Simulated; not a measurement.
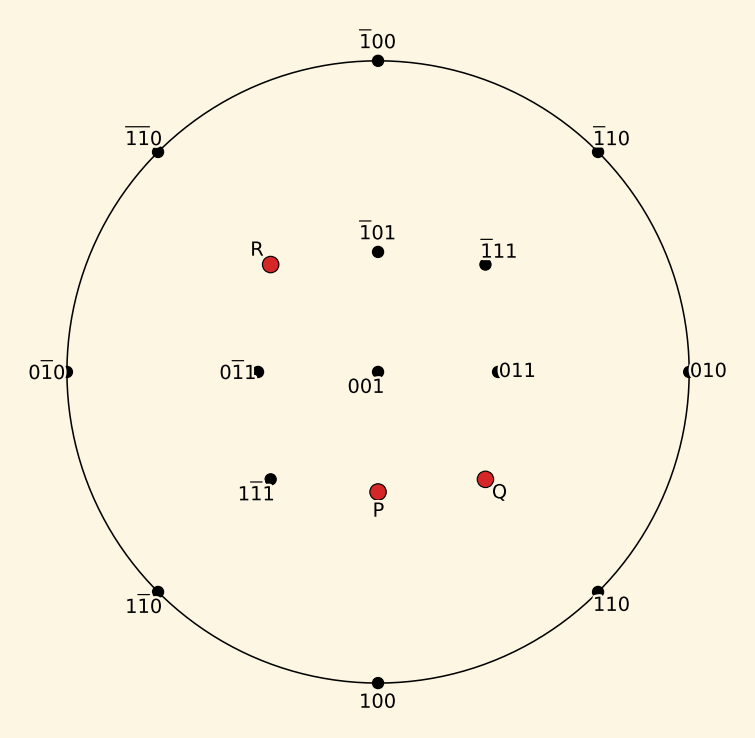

For ThGeO4, coordinates from a relaxation at fixed volume with DFT PBE, scalar-relativistic, plane waves, PAW: stereographic projection of plane normals (upper hemisphere) centred on (0 0 1). All values are computed from the atomic coordinates in the standard setting (tolerance 0.002 Å).

a = 7.249 Å, b = 7.249 Å, c = 6.571 Å, α = 90.00°, β = 90.00°, γ = 90.00°.

Q: Index the poles marked P, Q, R.

A: P is (1 0 1), 42.2° from the centre; Q is (1 1 1), 52.0° from the centre; R is (−1 −1 1), 52.0° from the centre.

Q: What is the angle between the normals of (0 1 0) and (−1 0 1), and what are their d_hkl = 1/|g|?

A: 90.0°; d = 7.249 Å and 4.868 Å.

Timing: a run of the PBE fixed-volume relaxation behind this (12 atoms in its input) took 50 s on 8 threads (processor not recorded). The program was a development build.
